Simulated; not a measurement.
System: KYS$_{2}$, space group R-3m, 4 atoms in the primitive cell, relaxed with r2SCAN; a = 4.044 Å, c = 21.939 Å (hexagonal axes). Starting point: PBE, built-in PAW set, no spin polarisation, no spin-orbit coupling, 4×4×4 k mesh, 420 eV cutoff, fixed occupations. Many-body step: G0W0 with empty bands 168, screening cutoff 80 eV and frequency treatment contour deformation.

In PBE the smallest gap over these k points is 2.34 eV, with direct gaps of 3.02 eV at F, 3.48 eV at Γ and 3.52 eV at L.

### What does G0W0 give?

Over the k points that were corrected, the smallest gap goes from 2.34 eV in PBE (Γ to F) to 3.65 eV in G0W0 (Γ to F), a change of +1.31 eV (+56 %). Counted from the valence top, the lowest empty level moves by +1.31 eV at F, +1.60 eV at Γ and +1.41 eV at L; over the 11 points that were corrected the shifts run from +1.31 to +1.60 eV: a spread of 0.29 eV on a mean of 1.46 eV, so one scissor shift describes this level only roughly. The top filled level also moves against the valence top, by −0.09 eV at F. The quasiparticle weight (renormalisation factor) lies between 0.75 and 0.80 for the top filled and first empty levels.

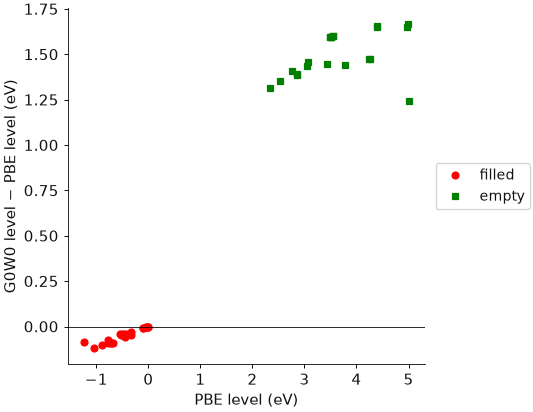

Change of each level from PBE to G0W0 against its PBE energy, both sets counted from their own valence top.

```
k point  PBE direct gap (eV)  G0W0 direct gap (eV)
      F                 3.02                  4.42
      Γ                 3.48                  5.08
      L                 3.52                  5.02
```

The k mesh is coarse (spacing up to 0.45 Å⁻¹), so the values aren't converged. The cell was built by a generator and needn't be a form met in nature. Bands, cutoffs and mesh are finite, so these values aren't at the basis limit.

Time and hardware: the run behind this (4 atoms in its input) took 1.8 min of wall time on 2 threads of Arm Neoverse V2, with a peak memory of 0.53 GiB. Command: `dft run input.yaml --threads 2 --pin off --max-ram 3686MiB --backend cpu --events-out ev --progress --plain --runs-dir out`. The host was shared, and the program was a development build.
